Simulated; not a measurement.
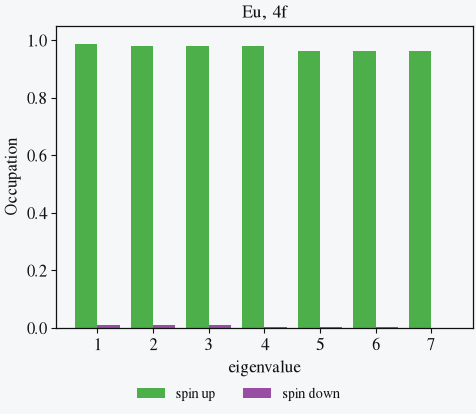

Eigenvalues of the local occupation matrix of the f shell (Löwdin-orthogonalised atomic projectors).

Structure: EuSe, space group Fm-3m, 2 atoms in the cell.

DFT PBEsol, scalar-relativistic, plane waves, PAW, spin-polarised, 10×10×10 k mesh, 420 eV cutoff, Gaussian smearing of 0.05 eV.

What configuration do these occupations show?

Counting eigenvalues over 0.6 as filled, Eu has 7 filled f states (f⁷), 7 up and 0 down; the eigenvalues sum to 6.8.

The run may have settled in a state above the lowest, so this need not be the ground state. Spin-orbit coupling is left out, which matters for Eu. Open shells can settle in several states, and this one need not be the lowest.

Time and hardware: the PBEsol cell relaxation behind this took 4.3 s of wall time on 8 threads of Intel Xeon Platinum 8375C (Ice Lake). Shared host; development build.
